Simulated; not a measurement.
System: zincblende SnGe, space group F-43m, 2 atoms in the primitive cell, relaxed with r2SCAN; unstrained, cubic a = 6.131 Å. All lengths are scaled by the strain listed; symmetry fixes the atoms. Points keep the names and reduced coordinates of the unstrained primitive cell. Method: r2SCAN, built-in PAW set, no spin polarisation, no spin-orbit coupling, 8×8×8 k mesh, 500 eV cutoff, Fermi-Dirac smearing of 0.02 eV.

At 0 % the lowest conduction levels at the points plotted lie −0.41 eV (Γ), 0.20 eV (L), 0.80 eV (X) and 1.33 eV (U) above the valence top at Γ.

How does each level move from −4 % to 0 %?

Answer. Γ falls by 0.97 eV, L falls by 0.34 eV, X rises by 0.18 eV and U rises by 0.08 eV. Straight lines through the points have slopes of −241 at Γ, −87 at L, +44 at X and +18 at U (meV for each 1 % of strain). The gap at Γ closes near −1.76 %, by interpolation; on the side of negative values the bands are inverted.

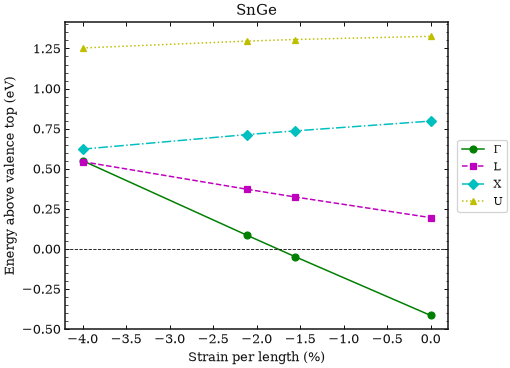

Lowest conduction level at each named k point, counted from the valence-band top at Γ. A negative value at Γ means that the s-like level, then filled, lies under the p-like triplet: the bands are inverted and there is no gap. The names follow the standardised cell of this lattice; in reduced coordinates of the cell that was run, L is (0, 0, 0.5), X is (−0.5, −0.5, 0) and U is (−0.375, −0.375, 0.25).

| strain | Γ (eV) | L (eV) | X (eV) | U (eV) |
| --- | --- | --- | --- | --- |
| −4 % | 0.55 | 0.54 | 0.62 | 1.25 |
| −2.11 % | 0.08 | 0.37 | 0.71 | 1.30 |
| −1.56 % | −0.05 | 0.32 | 0.74 | 1.31 |
| 0 % | −0.41 | 0.20 | 0.80 | 1.33 |

Spin-orbit coupling is left out, which matters for Sn and Ge. The PAW data sets were made with another functional. The cell was built by a generator and needn't be a form met in nature. LDA, GGA and most meta-GGA functionals understate gaps. Semilocal functionals understate gaps, so an inversion may be the functional's error.

Time and hardware: 4 timed runs behind this (r2SCAN single point; inputs of 2 atoms) took 2.3 to 5.7 s of wall time each, on 2 to 4 threads (processor not recorded). The program was a development build.
